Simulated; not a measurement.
**WS: density, localisation and related maps**

Input

```
crystal:
  lattice:
    - [3.1510673563, 0.0, 0.0]
    - [-1.5755336781, 2.7289043796, 0.0]
    - [0.0, 0.0, 6.7594819029]
  atoms:
    - { symbol: W, position: [0.0, 0.0, 0.0], spin: 2.5 }
    - { symbol: W, position: [0.0, 0.0, 0.5], spin: 2.5 }
    - { symbol: S, position: [0.3333333333, 0.6666666667, 0.25] }
    - { symbol: S, position: [0.6666666667, 0.3333333333, 0.75] }
basis:
  ecutwfc: 420
kpoints:
  mp_grid: { grid: [12, 12, 8] }
hamiltonian:
  xc: pbe
scf:
  occupations: { method: gaussian, width: 0.1 }
  lower_state_search: "off"
output:
  forces: true
  stress: true
  eigenvalues: true
  populations: true
  write_density: true
  write_potential: true
  elf: true
  volumetric_format: npy
magnetization:
  spin_polarized: true
```

Launched as:

```sh
dft run input.yaml --threads 1 --pin off --max-ram 2560MiB --backend cpu --events-out ev --progress --plain --runs-dir out
```

Below, planes, directions and counts refer to the conventional cell (a = 3.15 Å, b = 3.15 Å, c = 6.76 Å, α = 90.00°, β = 90.00°, γ = 120.00°).

Space group P6₃/mmc; started from the nickel arsenide prototype, which need not be the ambient phase; the program warned that a starting moment wasn't kept; spin-polarised, but the moments vanished.

These are results of an electronic-structure code, DFT PBE, scalar-relativistic, plane waves, PAW, not measurements.

The density is the valence pseudo-density of a PAW calculation; it isn't the true density close to the nuclei.

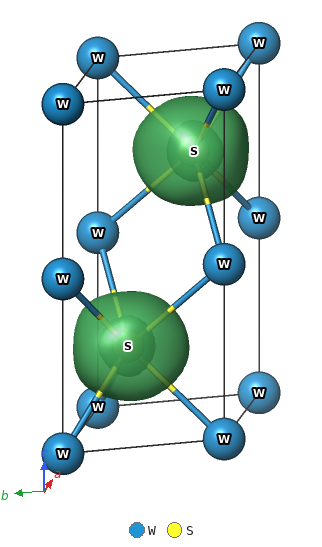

Figure 1. Isosurface of the electron localisation function at 0.65 (green), seen at an oblique angle. Only the valence region is drawn (cores and ρ < 0.01 e/Å³ removed). Sticks mark near contacts.

### Identify the bonds, lone pairs and shells in this picture.

The ELF exceeds this value in two regions wrapped around S (the valence shell of each), counted in one cell of 4 atoms. Regions shared between cells count once. Profiles from the grid: W–S (2.48 Å): the ELF peaks at about 0.85 in the valence shell of S, 0.8 Å from its nucleus, and is about 0.35 at the midpoint.

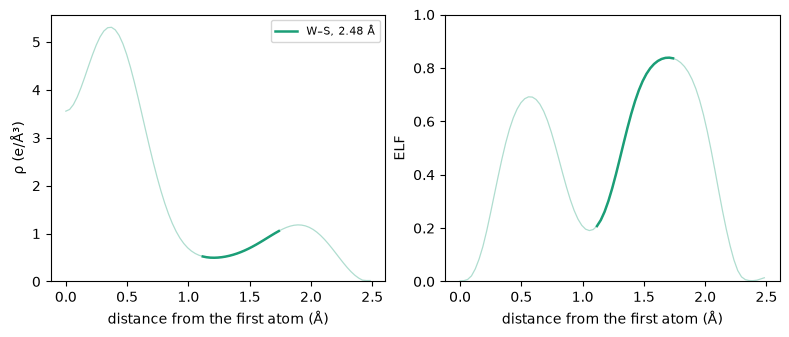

Figure 2. Valence electron density and ELF along straight lines between neighbouring atoms. Thin, pale parts lie inside the atomic spheres.

### What can be read from the curves?

W–S (2.48 Å): ρ is about 0.5 e/Å³ halfway; the ELF peaks at about 0.85 in the valence shell of S, 0.8 Å from its nucleus, and is about 0.35 at the midpoint.

### Does the calculation give a band gap?

It has no gap at the Fermi level in this calculation; for some compounds with open d or f shells that is a failure of the functional, or of the magnetic order tried, and not a property.

A run of the PBE single point behind this (4 atoms in its input) took 26 s (wall time) on one thread of Intel Xeon 6975P-C (Granite Rapids), with a peak memory of 0.49 GiB. The host was shared with other jobs. The program was a development build.
